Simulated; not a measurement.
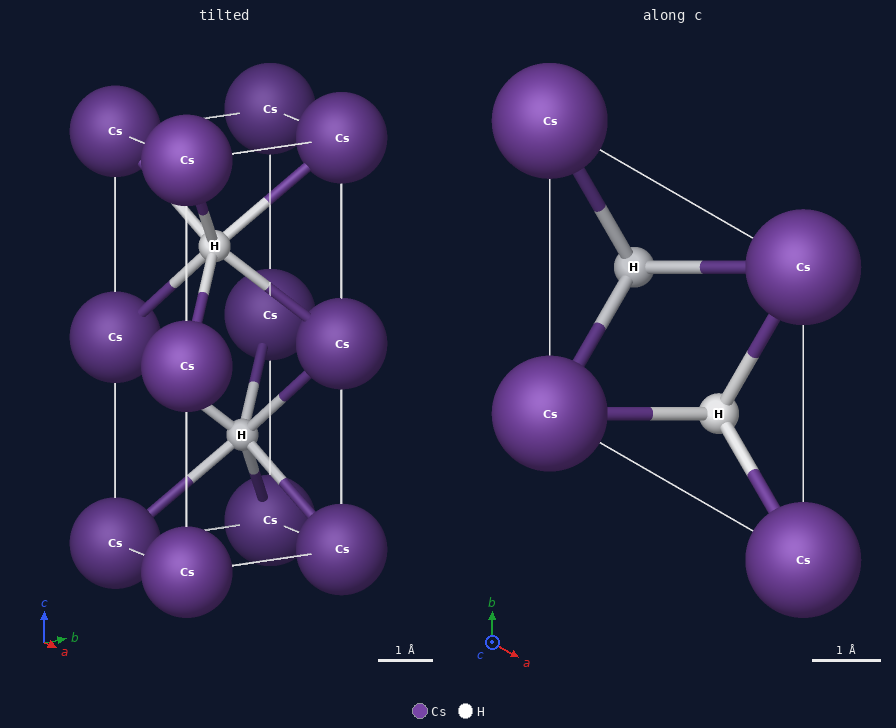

An orthographic ball-and-stick view of the structure, slightly off an axis and along the c axis. The lines enclose the conventional unit cell; boundary atoms appear with their images.

CsH, nickel arsenide (NiAs) type, space group P6_3/mmc (No. 194), a = 4.314 Å, b = 4.314 Å, c = 7.751 Å, α = 90.00°, β = 90.00°, γ = 120.00°. The model was built from a structure type filled with these elements by a generator (whether the compound takes this form wasn't checked). The cell was then strained or its atoms displaced on purpose. It was run through an electronic-structure code as a DFT input.

This one geometry was computed with an electronic-structure code (DFT, plane waves, PAW) at three levels of theory: r2SCAN, HSE06 and PBE. It was relaxed with r2SCAN and then strained.

**How does the band gap change with the level of theory?**

PBE: a gap of 2.23 eV, direct; r2SCAN: a gap of 2.54 eV, direct; HSE06: a gap of 3.15 eV, direct.

**Collect the results in a table.**

| level | cutoff (eV) | k-mesh of the run's cell | gap (eV) | pressure (GPa) |
| --- | --- | --- | --- | --- |
| r2SCAN | 500 | 12×12×4 | 2.54 | 0.4 |
| HSE06 | 420 | 6×6×2 | 3.15 | 0.5 |
| PBE | 420 | 12×12×4 | 2.23 | 0.7 |

Gaps are taken on the k-mesh or band path of each run.

Wall-clock times with 4 atoms in the input: PBE single point, 4.5 s; r2SCAN single point, 9.9 s; HSE06 single point, 97 s. They ran on 4 threads (processor not recorded). Launch command: `dft run input.yaml --threads 4 --pin off --max-ram 3686MiB --backend cpu --events-out ev --progress --plain --runs-dir out`. Each time covers all that its run computed. The program was a development build.
